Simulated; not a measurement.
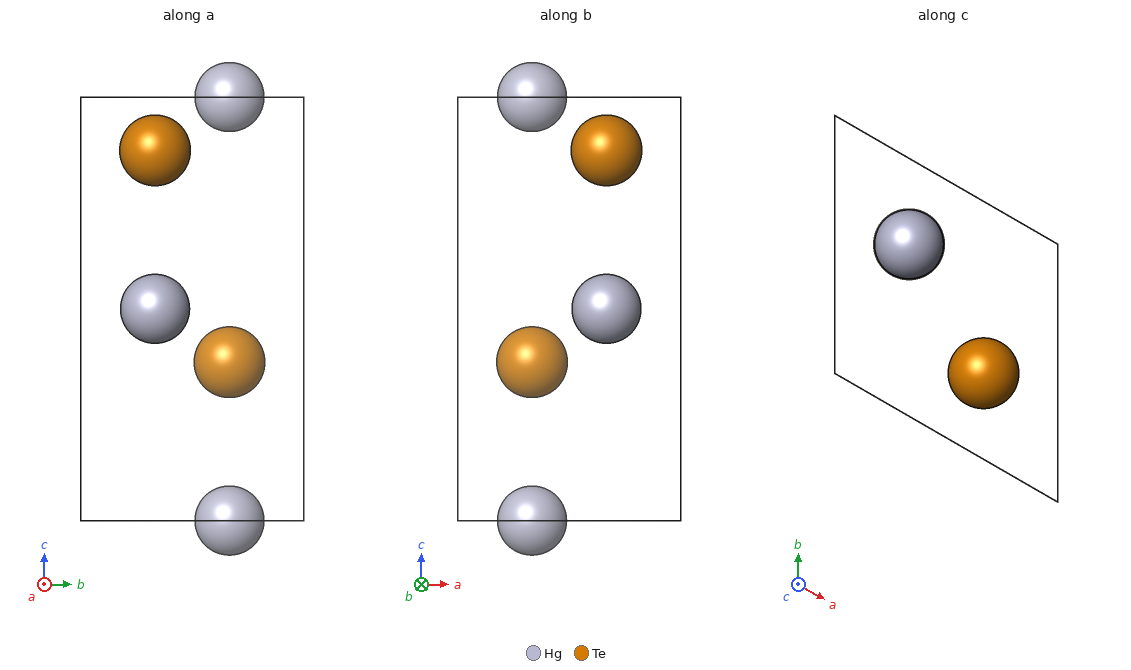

The image is a spheres-only drawing of a crystal, viewed along the a axis, along the b axis and along the c axis. The box is the conventional unit cell; atoms on or close to its faces, edges and corners are drawn wherever they repeat.

Lattice parameters: a = 4.643 Å, b = 4.643 Å, c = 7.625 Å, α = 90.00°, β = 90.00°, γ = 120.00°. Put a along x and b in the xy plane.

Express the structure as a POSCAR file.

```
Hg Te
1.0
     4.643    0.000    0.000
    -2.321    4.021    0.000
     0.000    0.000    7.625
Hg Te
2 2
Direct
  0.3333 0.6667 0.0005
  0.6667 0.3333 0.5005
  0.3333 0.6667 0.3745
  0.6667 0.3333 0.8745
```

Its origin is a structure type filled with these elements by a generator (whether the compound takes this form wasn't checked). Earlier steps of the study may have refined or changed the cell and positions. The program was used for an electronic-structure calculation on it.

Timing: the PBEsol single point behind this (4 atoms in its input) took 3.9 s of wall time on 4 threads (processor not recorded). Command: `dft run input.yaml --threads 4 --pin off --max-ram 3686MiB --backend cpu --events-out ev --progress --plain --runs-dir out`. The program was a development build.
